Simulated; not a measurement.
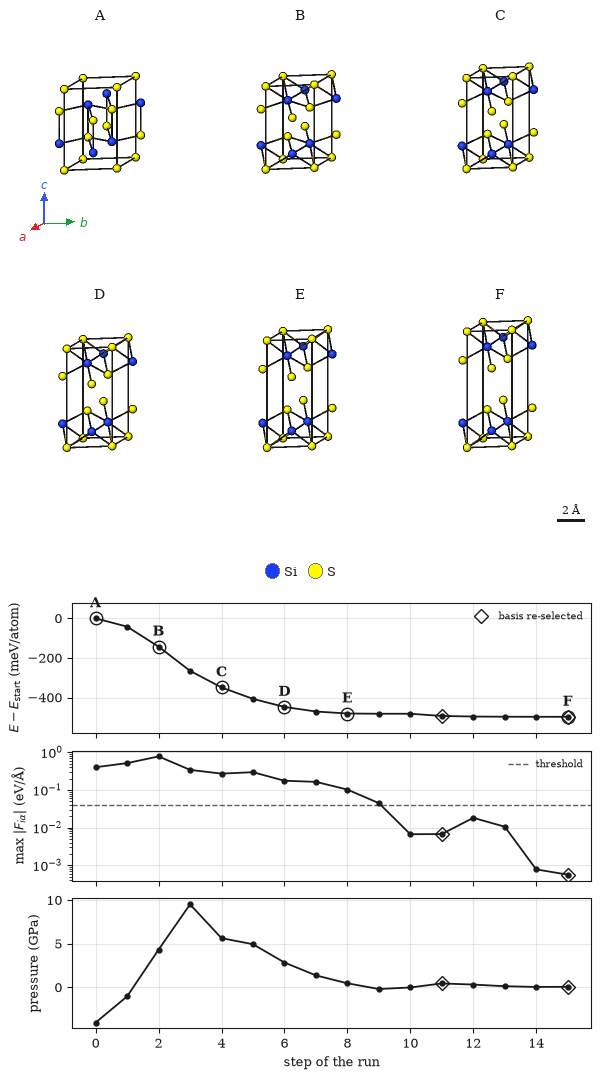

Frames of a relaxation of crystalline Si₂S₃ (built on the A-type sesquioxide_164 type) (coarse preliminary run), marked on the history of the run. Style: ball-and-stick. Shown: the cell of the calculation, slightly off an axis.

Case: A-type sesquioxide type (P-3m1, No. 164).

Level of theory: DFT PBE, scalar-relativistic, plane waves, PAW.

The input:
```yaml
crystal:
  lattice:
    - [4.0701627949, 0.0, 0.0]
    - [-2.0350813974, 3.5248643779, 0.0]
    - [0.0, 0.0, 6.3325121656]
  atoms:
    - { symbol: Si, position: [0.3333333333, 0.6666666667, 0.245] }
    - { symbol: Si, position: [0.6666666667, 0.3333333333, 0.755] }
    - { symbol: S, position: [0.0, 0.0, 0.0] }
    - { symbol: S, position: [0.3333333333, 0.6666666667, 0.645] }
    - { symbol: S, position: [0.6666666667, 0.3333333333, 0.355] }
basis:
  ecutwfc: 420
kpoints:
  mp_grid: { grid: [6, 6, 4] }
hamiltonian:
  xc: pbe
scf:
  occupations: { method: gaussian, width: 0.1 }
  lower_state_search: "off"
output:
  forces: true
  stress: true
  eigenvalues: true
relax:
  adjacent_minimum: "off"
  f_tol: 0.04
  max_steps: 70
  cell: { stress_tol: 0.4 }
```

Command:
```bash
dft run input.yaml --threads 1 --pin off --max-ram 2560MiB --backend cpu --events-out ev --progress --plain --runs-dir out
```

> What happens along the run?

The largest moves relative to the cell, 0.74 Å, are those of Si1 and Si2. Si2 goes along +c. By element the largest moves are Si 0.74 Å, S 0.52 Å. The volume changes by +3.8 %, with a = b 4.070 → 3.466 Å (−14.8 %), c 6.333 → 9.066 Å (+43.2 %). Near-neighbour distances that change, for instance: Si1–S4 2.533 → 4.895 Å, Si1–S3 2.816 → 2.487 Å, Si1–S5 2.451 → 2.342 Å. Near contacts open: Si1–S4 (2.53 → 4.90 Å), Si2–S5 (2.53 → 4.90 Å). Bond angles that change, for instance: Si1–S5–Si1 112.3° → 95.4°, S5–Si1–S5 112.3° → 95.4°. The space group stays P-3m1 (No. 164). The energy falls by 498 meV per atom in 13 accepted moves (15 points after the start). Largest force component: 0.4 eV/Å at the start, 0.00056 eV/Å at the end. Pressure: −4.03 GPa at the start and 0.06 GPa at the end. The SCF was repeated twice at an unchanged geometry on a basis and grid sized afresh for the cell, which shifted the energy by 11.1 meV per atom at most. Energy changes below include the shifts from bases selected anew. From step 0 to 2: Si atoms move most (0.19 Å), volume −12.7 %, energy −143 meV per atom. From step 2 to 4: Si atoms move most (0.20 Å), volume −1.1 %, energy −206 meV per atom. From step 4 to 6: S atoms move most (0.05 Å), volume +4.4 %, energy −98.4 meV per atom. From step 6 to 8: S atoms move most (0.13 Å), volume +6.4 %, energy −33.2 meV per atom. From step 8 to 15: S atoms move most (0.21 Å), volume +8.1 %, energy −16.8 meV per atom.

```tsv
step	E − E(0), meV/atom	largest force component, eV/Å	pressure, GPa	volume, Å³/atom	note
0	0.00	0.3985	-4.03	18.170	
1	-41.96	0.5129	-1.04	17.139	
2	-143.06	0.7715	4.32	15.868	
3	-265.14	0.3397	9.51	15.121	
4	-349.16	0.2695	5.64	15.697	
5	-406.82	0.2946	4.95	15.890	
6	-447.53	0.1745	2.85	16.391	
7	-470.78	0.1631	1.37	16.879	
8	-480.77	0.1019	0.47	17.447	
9	-482.02	0.0445	-0.19	17.817	
10	-482.06	0.0066	-0.01	17.814	
11	-493.16	0.0067	0.45	17.814	same geometry, new basis
12	-496.12	0.0181	0.32	18.232	
13	-497.09	0.0105	0.13	18.595	
14	-497.35	0.0008	0.05	18.868	
15	-497.54	0.0006	0.06	18.868	same geometry, new basis
```

Limits of the set-up: without a dispersion correction the spacing of layers or molecules that only dispersion holds together is unreliable.

The PBE cell relaxation behind this (5 atoms in its input) took 46 s of wall time on one thread of Intel Xeon Platinum 8175M (Skylake/Cascade Lake), with a peak memory of 0.42 GiB. The host was shared with other jobs. The program was a development build.
